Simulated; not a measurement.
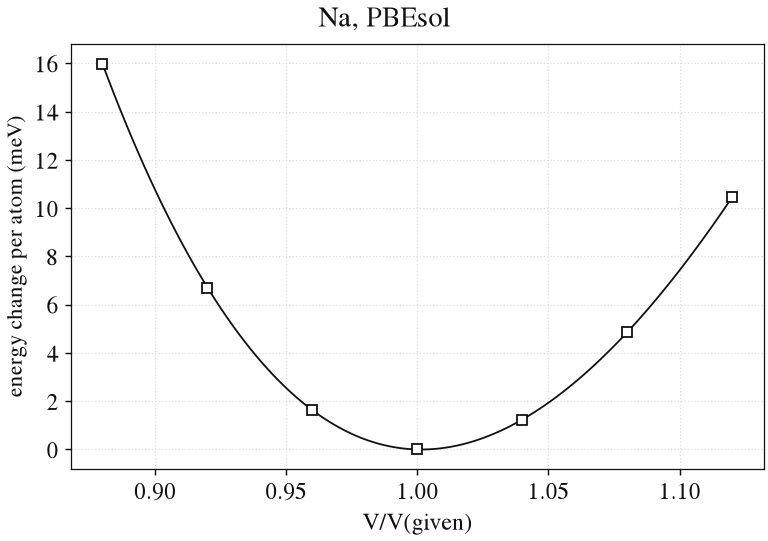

The picture above shows the energy change per atom against V/V(given) for Na, space group P6_3/mmc (No. 194).

The given structure:
```cif
data_structure
_symmetry_space_group_name_H-M 'P 1'
_symmetry_Int_Tables_number 1
_cell_length_a 3.7250
_cell_length_b 3.7250
_cell_length_c 12.1003
_cell_angle_alpha 90.000
_cell_angle_beta 90.000
_cell_angle_gamma 120.000
_cell_volume 145.41
loop_
_atom_site_label
_atom_site_type_symbol
_atom_site_fract_x
_atom_site_fract_y
_atom_site_fract_z
_atom_site_occupancy
Na1 Na 0.00000 0.00000 0.00000 1
Na2 Na 0.00000 0.00000 0.50000 1
Na3 Na 0.33333 0.66667 0.25000 1
Na4 Na 0.66667 0.33333 0.75000 1
```

How it was computed, with an electronic-structure code: plane-wave DFT, scalar-relativistic PAW made under PBE with cores redone for the functional, no dispersion; the given relaxed cell is scaled uniformly, energy at zero smearing counts from the unscaled cell, pressure at the given Fermi-Dirac smearing is positive in compression. Level: PBEsol, no spin polarisation.

wave cutoff 420 eV; smearing width 0.1 eV; k mesh 11×11×3.

V(given) is 36.35 Å³/atom.

This calculation gives: equilibrium volume 36.41 Å³/atom and bulk modulus 7.83 GPa.

Now the level changes from PBEsol to RPBE, each curve being scaled from that level's own relaxed cell. What happens?

The equilibrium volume rises from 36.41 to 39.56 Å³/atom (+8.7 %) and the bulk modulus falls from 7.83 to 7.00 GPa (−11 %).

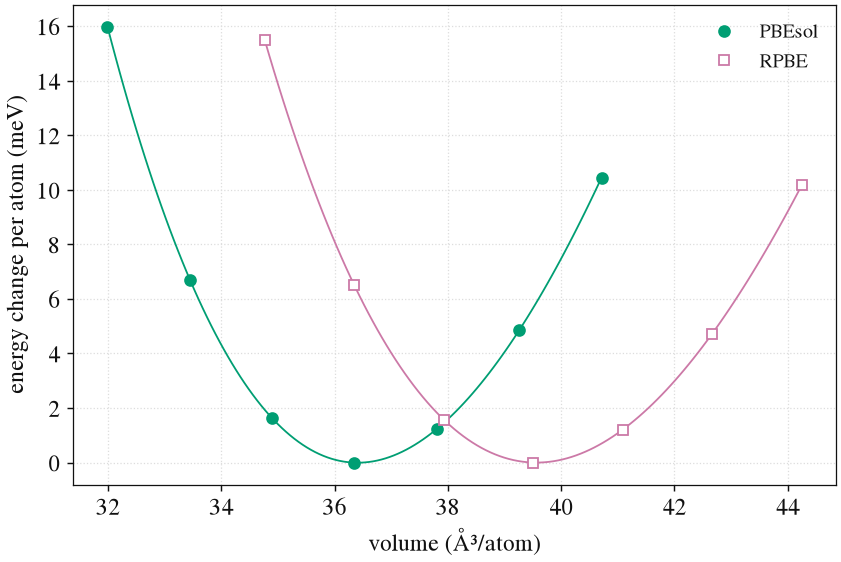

The two results together.

V0 and the bulk modulus come from third-order Birch–Murnaghan fits.

Wall times with 4 atoms in the input: RPBE equation of state (7 runs), 1.1 to 1.4 s each; PBEsol equation of state (7 runs), 1.8 to 3.4 s each. They ran on 2 threads (processor not recorded). Each time covers all that its run computed. The program was a development build.
